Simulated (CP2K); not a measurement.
Single-point calculation of GeSe$_{2}$

GeSe$_{2}$ (P-3m1, 3 atoms in the cell), computed with with the settings of its input (CP2K 2026.2).

The structure was built on a prototype by a generator. Some settings of this run were made unusual or wrong on purpose. The geometry comes from this level: r2scan-rvv10.

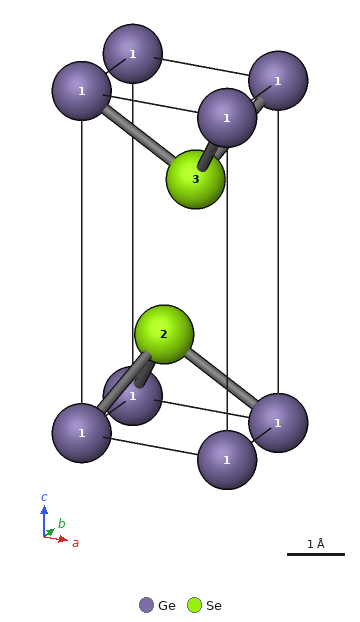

Fig. 1: The input geometry (ball-and-stick view of the cell of the calculation, seen slightly off an axis; atoms are numbered from 1 in the order of the input). Near neighbours in the crystal (not all of them lie inside the picture): Ge has 6 Se at 2.56 Å; Se has 3 Ge at 2.56 Å.

**Input**
```
&GLOBAL
 PROJECT run
 RUN_TYPE ENERGY_FORCE
 PRINT_LEVEL LOW
&END GLOBAL
&FORCE_EVAL
 METHOD QS
 STRESS_TENSOR ANALYTICAL
 &DFT
  BASIS_SET_FILE_NAME BASIS_MOLOPT
  POTENTIAL_FILE_NAME GTH_POTENTIALS
  &QS
   EXTRAPOLATION USE_GUESS
  &END QS
  &MGRID
   CUTOFF 350
   REL_CUTOFF 50
  &END MGRID
  &XC
   &XC_FUNCTIONAL PBE
   &END XC_FUNCTIONAL
  &END XC
  &KPOINTS
   SCHEME MONKHORST-PACK 5 5 3
   SYMMETRY F
   FULL_GRID F
  &END KPOINTS
  &SCF
   ADDED_MOS 9
   EPS_SCF 1e-6
   MAX_SCF 80
   &DIAGONALIZATION
   &END DIAGONALIZATION
   &MIXING
    METHOD BROYDEN_MIXING
    ALPHA 1.5
   &END MIXING
   &SMEAR
    METHOD FERMI_DIRAC
    ELECTRONIC_TEMPERATURE [K] 232
   &END SMEAR
   &PRINT
    &ITERATION_INFO
    &END ITERATION_INFO
   &END PRINT
  &END SCF
  &PRINT
   &BAND_STRUCTURE
    FILE_NAME bands.bs
    ADDED_MOS 6
    &KPOINT_SET
     UNITS B_VECTOR
     SPECIAL_POINT 0.00000000 0.00000000 0.00000000
     NPOINTS 0
    &END KPOINT_SET
    &KPOINT_SET
     UNITS B_VECTOR
     SPECIAL_POINT 0.50000000 0.00000000 0.00000000
     NPOINTS 0
    &END KPOINT_SET
    &KPOINT_SET
     UNITS B_VECTOR
     SPECIAL_POINT 0.33333333 0.33333333 0.00000000
     NPOINTS 0
    &END KPOINT_SET
    &KPOINT_SET
     UNITS B_VECTOR
     SPECIAL_POINT 0.00000000 0.00000000 0.50000000
     NPOINTS 0
    &END KPOINT_SET
    &KPOINT_SET
     UNITS B_VECTOR
     SPECIAL_POINT 0.50000000 0.00000000 0.50000000
     NPOINTS 0
    &END KPOINT_SET
    &KPOINT_SET
     UNITS B_VECTOR
     SPECIAL_POINT 0.33333333 0.33333333 0.50000000
     NPOINTS 0
    &END KPOINT_SET
    &KPOINT_SET
     UNITS B_VECTOR
     SPECIAL_POINT 0.15000000 0.00000000 0.00000000
     NPOINTS 0
    &END KPOINT_SET
    &KPOINT_SET
     UNITS B_VECTOR
     SPECIAL_POINT 0.50000000 0.00000000 0.35000000
     NPOINTS 0
    &END KPOINT_SET
   &END BAND_STRUCTURE
  &END PRINT
 &END DFT
 &SUBSYS
  &CELL
   A 3.59831868 0.00000000 0.00000000
   B -1.79915934 3.11623539 0.00000000
   C 0.00000000 0.00000000 6.14615654
  &END CELL
  &COORD
   SCALED
   Ge -0.00000000 -0.00000000 0.00000000
   Se 0.33333333 0.66666667 0.24237906
   Se 0.66666667 0.33333333 0.75762094
  &END COORD
  &KIND Ge
   BASIS_SET SZV-MOLOPT-SR-GTH
   POTENTIAL GTH-PBE
  &END KIND
  &KIND Se
   BASIS_SET SZV-MOLOPT-SR-GTH
   POTENTIAL GTH-PBE
  &END KIND
 &END SUBSYS
 &PRINT
  &STRESS_TENSOR
  &END STRESS_TENSOR
  &FORCES
  &END FORCES
 &END PRINT
&END FORCE_EVAL
```

Machine: 2 threads of Arm Neoverse V2, 24 GiB of memory available, shared host.

Launch command:
```bash
cp2k.psmp -i run.inp
```

**Output**
```
40kkx5

 CP2K| version string:                                       CP2K version 2026.2
 CP2K|            -lib tblite libvori libbqb
 CP2K| Input file name                                                   run.inp

 GLOBAL| Force Environment number                                              1
 GLOBAL| Cholesky decomposition library                                ScaLAPACK
 GLOBAL| Direct generalized diagonalization requested                          F
 GLOBAL| Matrix multiplication library                                 ScaLAPACK

 GENERATE|  Preliminary Number of Bonds generated:                             0
 GENERATE|  Achieved consistency in connectivity generation.

 *******************************************************************************
 *******************************************************************************
 **                                                                           **
 **     #####                         ##              ##                      **
 **    ##   ##            ##          ##              ##                      **
 **   ##     ##                       ##            ######                    **
 **   ##     ##  ##   ##  ##   #####  ##  ##   ####   ##    #####    #####    **
 **   ##     ##  ##   ##  ##  ##      ## ##   ##      ##   ##   ##  ##   ##   **
 **   ##  ## ##  ##   ##  ##  ##      ####     ###    ##   ######   ######    **
 **    ##  ###   ##   ##  ##  ##      ## ##      ##   ##   ##       ##        **
 **     #######   #####   ##   #####  ##  ##  ####    ##    #####   ##        **
 **           ##                                                    ##        **
 **                                                                           **
 **                                                ... make the atoms dance   **
 **                                                                           **
 **                      J. Chem. Phys. 152, 194103 (2020)                    **
 **                                                                           **
 *******************************************************************************

 *** available. The full set of unoccupied MOs will be used. Use           ***
 *** 'ADDED_MOS -1' to always use all available MOs and to get rid of this ***
 *** warning.                                                              ***

 TOTAL NUMBERS AND MAXIMUM NUMBERS

  Total number of            - Atomic kinds:                                   2
                             - Atoms:                                          3
                             - Shell sets:                                     3
                             - Shells:                                         6
                             - Primitive Cartesian functions:                 12
                             - Cartesian basis functions:                     12
                             - Spherical basis functions:                     12

  Maximum angular momentum of the orbital basis functions:                     1

 SCF PARAMETERS         Density guess:                                    ATOMIC
                        --------------------------------------------------------
                        max_scf:                                              80
                        max_scf_history:                                       0
                        max_diis:                                              4
                        --------------------------------------------------------
                        eps_scf:                                        1.00E-06
                        eps_scf_history:                                0.00E+00
                        eps_diis:                                       1.00E-01
                        eps_eigval:                                     1.00E-05
                        --------------------------------------------------------
                        level_shift [a.u.]:                             0.000000
                        added MOs                                         4    0
                        --------------------------------------------------------
                        Mixing method:                            BROYDEN_MIXING
                                                charge density mixing in g-space
                        --------------------------------------------------------
                        Smear method:                                FERMI_DIRAC
                        Electronic temperature [K]:                        232.0
                        Electronic temperature [a.u.]:                  7.35E-04
                        Accuracy threshold:                             1.00E-10
                        --------------------------------------------------------
                        No outer SCF

 Extrapolation method: initial_guess

 Number of electrons:                                                         16
 Number of occupied orbitals:                                                  8
 Number of molecular orbitals:                                                12

 Number of orbital functions:                                                 12
 Number of independent orbital functions:                                     12

 SCF WAVEFUNCTION OPTIMIZATION

  ------------------------------------------------------------------------------
     1 NoMix/Diag. 0.15E+01    0.1     1.11866450       -22.6627596141 -2.27E+01
     2 Broy./Diag. 0.15E+01    0.1     1.23178088       -22.6894826108 -2.67E-02
     3 Broy./Diag. 0.15E+01    0.1     0.79308439       -22.6182142488  7.13E-02
     4 Broy./Diag. 0.15E+01    0.1     0.02539486       -22.6898442110 -7.16E-02
     5 Broy./Diag. 0.15E+01    0.1     0.00329772       -22.6959086764 -6.06E-03
     6 Broy./Diag. 0.15E+01    0.1     0.00015751       -22.6966052661 -6.97E-04
     7 Broy./Diag. 0.15E+01    0.1     0.00005541       -22.6966401057 -3.48E-05
     8 Broy./Diag. 0.15E+01    0.1     0.00000936       -22.6966336767  6.43E-06
     9 Broy./Diag. 0.15E+01    0.1     0.00000533       -22.6966339350 -2.58E-07
    10 Broy./Diag. 0.15E+01    0.1     0.00000170       -22.6966325321  1.40E-06
    11 Broy./Diag. 0.15E+01    0.1     0.00000041       -22.6966322763  2.56E-07

  *** SCF run converged in    11 steps ***

  Electronic density on regular grids:        -15.9999999989        0.0000000011
  Core density on regular grids:               15.9999999965       -0.0000000035
  Total charge density on r-space grids:       -0.0000000024
  Total charge density g-space grids:          -0.0000000024

  Overlap energy of the core charge distribution:               0.00000000233244
  Self energy of the core charge distribution:                -48.18351127466677
  Core Hamiltonian energy:                                     11.61583087484935
  Hartree energy:                                              19.30018372578422
  Exchange-correlation energy:                                 -5.42913560452721
  Electronic entropic energy:                                  -0.00000000006428
  Fermi energy:                                                 0.18718222762943

  Total energy:                                               -22.69663227629225
  Total energy (extrapolated to T->0):                        -22.69663227626011

 KPOINTS| Band Structure Calculation
 KPOINTS| Number of k-point sets                                               8
 KPOINTS| Number of added MOs/bands                                            6
 KPOINTS| Number of k-points in set    1                                       1
 KPOINTS| In units of b-vector [2pi/Bohr]
 KPOINTS| Special point     1 not specifi     0.000000     0.000000     0.000000
 KPOINTS| Time for k-point line                                            0.001
 KPOINTS| Number of k-points in set    2                                       1
 KPOINTS| In units of b-vector [2pi/Bohr]
 KPOINTS| Special point     1 not specifi     0.500000     0.000000     0.000000
 KPOINTS| Time for k-point line                                            0.001
 KPOINTS| Number of k-points in set    3                                       1
 KPOINTS| In units of b-vector [2pi/Bohr]
 KPOINTS| Special point     1 not specifi     0.333333     0.333333     0.000000
 KPOINTS| Time for k-point line                                            0.001
 KPOINTS| Number of k-points in set    4                                       1
 KPOINTS| In units of b-vector [2pi/Bohr]
 KPOINTS| Special point     1 not specifi     0.000000     0.000000     0.500000
 KPOINTS| Time for k-point line                                            0.001
 KPOINTS| Number of k-points in set    5                                       1
 KPOINTS| In units of b-vector [2pi/Bohr]
 KPOINTS| Special point     1 not specifi     0.500000     0.000000     0.500000
 KPOINTS| Time for k-point line                                            0.001
 KPOINTS| Number of k-points in set    6                                       1
 KPOINTS| In units of b-vector [2pi/Bohr]
 KPOINTS| Special point     1 not specifi     0.333333     0.333333     0.500000
 KPOINTS| Time for k-point line                                            0.001
 KPOINTS| Number of k-points in set    7                                       1
 KPOINTS| In units of b-vector [2pi/Bohr]
 KPOINTS| Special point     1 not specifi     0.150000     0.000000     0.000000
 KPOINTS| Time for k-point line                                            0.001
 KPOINTS| Number of k-points in set    8                                       1
 KPOINTS| In units of b-vector [2pi/Bohr]
 KPOINTS| Special point     1 not specifi     0.500000     0.000000     0.350000
 KPOINTS| Time for k-point line                                            0.001

 ENERGY| Total FORCE_EVAL ( QS ) energy [hartree]            -22.696632439150694

 FORCES| Atomic forces [hartree/bohr]
 FORCES|   Atom     x               y               z               |f|
 FORCES|      1  9.27741549E-16  3.39359997E-07  5.61711778E-08   3.43977338E-07
 FORCES|      2  1.59448200E-09 -2.32156428E-07  1.44393914E-02   1.44393914E-02
 FORCES|      3 -1.59448695E-09 -1.07196470E-07 -1.44394476E-02   1.44394476E-02
 FORCES| Sum    -4.02016559E-15  7.09946351E-12  2.09778375E-13
 FORCES| Total atomic force                                       7.10256328E-12

 STRESS| Analytical stress tensor [bar]
 STRESS|                        x                   y                   z
 STRESS|      x        1.25273678366E+05  -2.42223094050E-02   1.01767035147E-02
 STRESS|      y       -2.42223094050E-02   1.25277289864E+05  -2.16913004260E-01
 STRESS|      z        1.01767035147E-02  -2.16913004260E-01   7.87317015880E+04
 STRESS| 1/3 Trace                                             1.09760889939E+05
 STRESS| Determinant                                           1.23561114540E+15

 STRESS| Eigenvectors and eigenvalues of the analytical stress tensor [bar]
 STRESS|                        1                   2                   3
 STRESS| Eigenvalues   7.87317015870E+04   1.25273678204E+05   1.25277290027E+05
 STRESS|      x          -0.000000218654      0.999977510868     -0.006706545875
 STRESS|      y           0.000004660227      0.006706545876      0.999977510857
 STRESS|      z           0.999999999989      0.000000187395     -0.000004661588
```

**Outcome**

```tsv
quantity	value
outcome	converged
space group (tolerance 0.01 Å)	P-3m1 (164)
electrons treated	16
free energy	−617.6068 eV
band gap	0.57 eV
pressure	10.98 GPa
largest force (length of the vector)	0.743 eV/Å
wall time	2 s (CPU time 3.4 s)
peak memory	0.22 GiB
```

**Diagnosis**

Some settings of this run were drawn to be unusual or wrong. It converged; results that depend on the unusual settings are not reference values.
